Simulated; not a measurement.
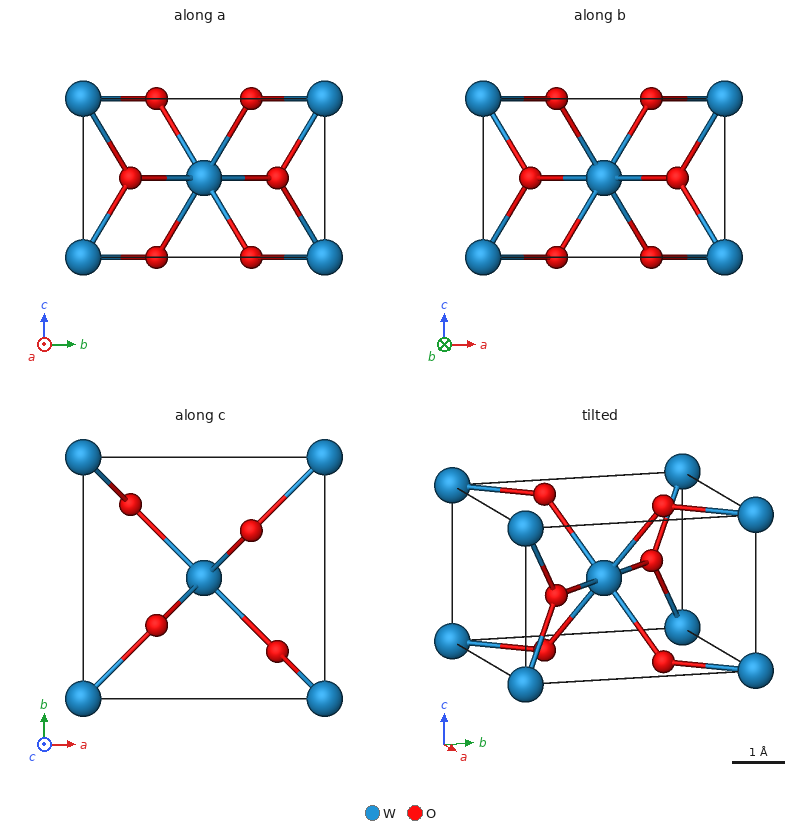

An orthographic ball-and-stick view of the structure, along the a axis, along the b axis, along the c axis and slightly off an axis. One conventional unit cell is outlined, and atoms on its boundary appear in each equivalent place.

Lattice parameters: a = 4.7179 Å, b = 4.7179 Å, c = 3.1013 Å, α = 90.000°, β = 90.000°, γ = 90.000°.

Record the structure as a CIF in P1 with every atom of the cell, with free fractional coordinates to two decimals.

```cif
data_structure
_symmetry_space_group_name_H-M 'P 1'
_symmetry_Int_Tables_number 1
_cell_length_a 4.7179
_cell_length_b 4.7179
_cell_length_c 3.1013
_cell_angle_alpha 90.000
_cell_angle_beta 90.000
_cell_angle_gamma 90.000
_cell_volume 69.03
loop_
_atom_site_label
_atom_site_type_symbol
_atom_site_fract_x
_atom_site_fract_y
_atom_site_fract_z
_atom_site_occupancy
W1 W 0.00 0.00 0.00 1
W2 W 0.50 0.50 0.50 1
O1 O 0.30 0.30 0.00 1
O2 O 0.70 0.70 0.00 1
O3 O 0.80 0.20 0.50 1
O4 O 0.20 0.80 0.50 1
```

Provenance: a generated cell, made by putting these elements into a known structure type (the compound may or may not exist in this form); not relaxed. It went into a calculation with the program.

At this level of theory the cell isn't at rest (compressed, at 8 GPa and force components up to 0.6 eV/Å), so its distances can differ from those at equilibrium, the more so the softer the solid.

Run time: the run behind this (6 atoms in its input) took 2.1 min on one thread (processor not recorded). The program was a development build.
